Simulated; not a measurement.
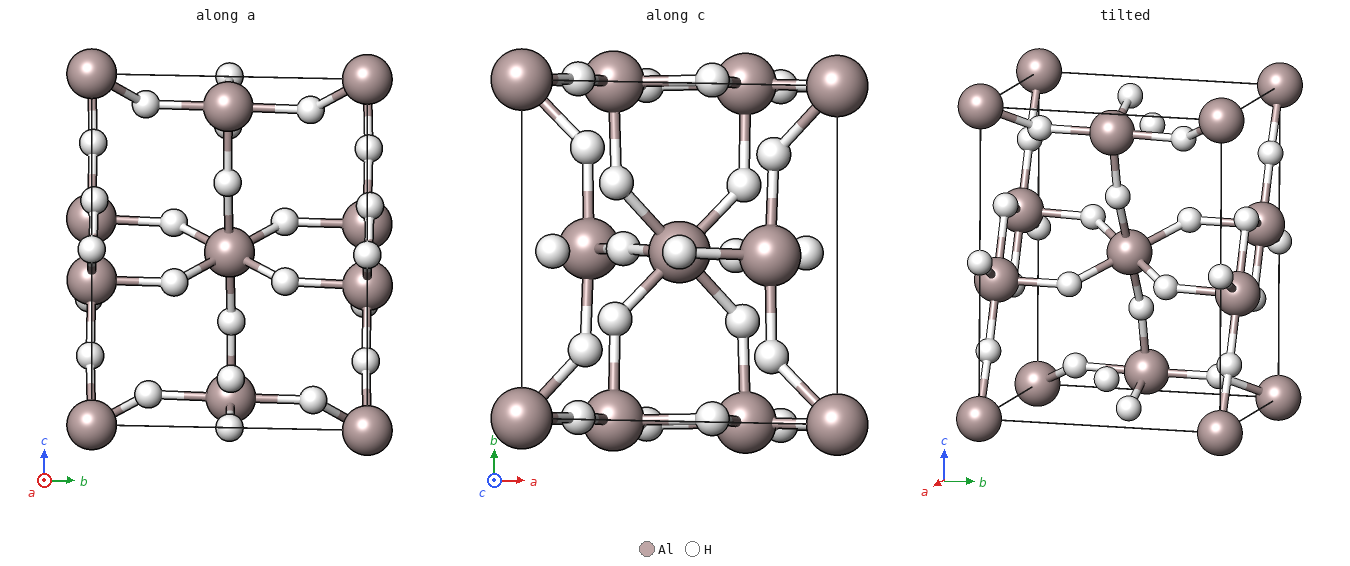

Structure drawing (ball-and-stick), viewed along the a axis, along the c axis and slightly off an axis. The parallelepiped is the conventional unit cell.

Cell dimensions are a = 5.381 Å, b = 5.776 Å, c = 7.356 Å, α = 91.14°, β = 91.14°, γ = 91.14°.

Question: Work out the formula from the picture.

Answer: AlH3. The cell holds 6 Al, 18 H, counting shared atoms by their share.

Question: How many neighbours does Al have, and of what kind?

Answer: Each Al has six H in a distorted octahedral arrangement at about 1.7 to 1.8 Å. Some metal-metal contacts may not be counted.

Question: Describe the environment of the H atoms.

Answer: Two Al at about 1.7 to 1.8 Å.

It goes back to a structure as deposited in the Crystallography Open Database. The cell was then strained or its atoms displaced on purpose. The atoms were relaxed in a fixed cell with the program, DFT, PBE, plane-wave PAW, scalar-relativistic.

Time and hardware: the run behind this (24 atoms in its input) needed 52 s on one thread (processor not recorded). Launch command: `dft run input.yaml --threads 1 --pin off --max-ram 3072MiB --backend cpu --events-out ev --progress --plain --runs-dir out`. The program was a development build.
